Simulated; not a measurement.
System: CuF.

```
Cu F
1.0
     3.50866    0.00000    0.00000
    -1.75433    3.03859    0.00000
     0.00000    0.00000    5.08252
Cu F
2 2
Direct
  0.33333 0.66667 0.25000
  0.66667 0.33333 0.75000
  0.66667 0.33333 0.25000
  0.33333 0.66667 0.75000
```

Space group P6₃/mmc; started from the h-MgO (five-fold) prototype, which need not be the ambient phase; computed pressure about 4 GPa in this cell; computed without spin polarisation.

Theory: DFT, HSE06, plane waves, PAW.

What will maps of the valence pseudo-density and electron localisation function show?

Answer. Cu–F (2.03 Å): ρ at the midpoint is about 0.44 e/Å³; the ELF peaks at about 0.80 in the valence shell of F, 0.6 Å from its nucleus, and is about 0.10 at the midpoint (no shared electron pair shows on this line).

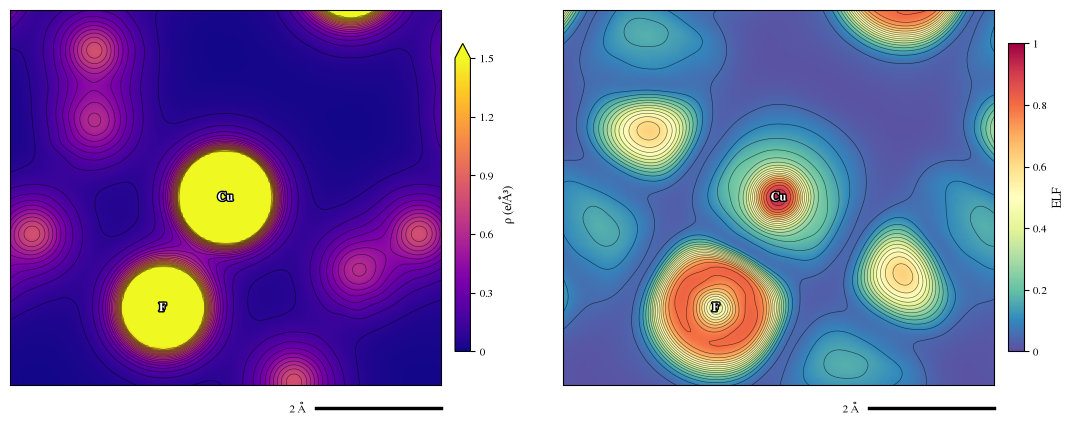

Computed valence pseudo-density and electron localisation function on the (111) plane of the conventional cell, in this order. Atoms just off the plane (Cu, 0.8 Å away and F, 0.8 Å away) can leave unmarked features too.

The density is the valence pseudo-density of a PAW calculation; it isn't the true density close to the nuclei.

The HSE06 single point behind this (4 atoms in its input) took 21 s of wall time on 4 threads (processor not recorded). Launch command: `dft run input.yaml --threads 4 --pin off --max-ram 3686MiB --backend cpu --events-out ev --progress --plain --runs-dir out`. The program was a development build.
